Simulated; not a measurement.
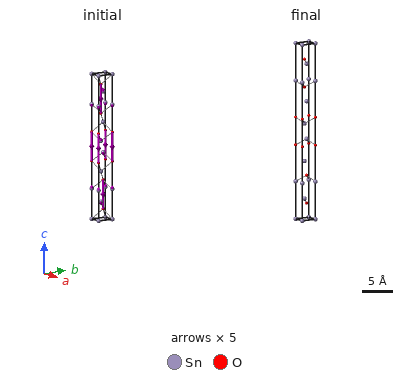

The structure of crystalline Sn3O2 (built on the tetradymite_166 type) (coarse preliminary run) before (left) and after (right) a relaxation, at one scale. The purple arrows give the displacements (the part carried along by the change of the cell is left out), magnified 5 times.

The picture is a ball-and-stick view of the conventional cell (3 times the calculation's cell), seen slightly off an axis. Lengths and directions refer to the drawn axes.

Case: anti-tetradymite type (R-3m, No. 166).

These are results of an electronic-structure code, DFT PBE, scalar-relativistic, plane waves, PAW, not measurements. Settings: plane-wave cutoff 420 eV; k-point mesh 6 × 6 × 6; occupations gaussian; smearing width 0.1 eV; no spin polarisation; cell and atoms relaxed; force threshold 0.04 eV/Å; at most 70 steps.

**Describe what moved and what it gained.**

The largest moves relative to the cell, 0.64 Å, are those of O atoms. By element the largest moves are O 0.64 Å, Sn 0.12 Å. Cell: a = b 3.599 → 3.442 Å (−4.4 %), c 25.024 → 30.340 Å (+21.2 %). Volume +10.9 %. Among the contacts that change: O–Sn 2.665 → 3.321 Å, O–Sn 2.523 → 2.212 Å. Among the angles between lasting bonds that change: Sn–O–Sn 91.0° → 102.2°, O–Sn–O 91.0° → 102.2°. The space group stays R-3m (No. 166). After 22 accepted moves (27 points after the start) the energy has fallen by 0.965 eV per cell of the calculation. The largest force component goes from 1.5 to 0.022 eV/Å. Pressure: −0.11 GPa at the start and 0.38 GPa at the end. The line search rejected the trial steps at points 17, 19, 23 of the run, counted from 0. The SCF was repeated twice at an unchanged geometry on a basis and grid sized afresh for the cell, which shifted the energy by 98.0 meV per cell of the calculation at most.

Run time: the PBE cell relaxation behind this (5 atoms in its input) needed 2.8 min on one thread (processor not recorded). The program was a development build.
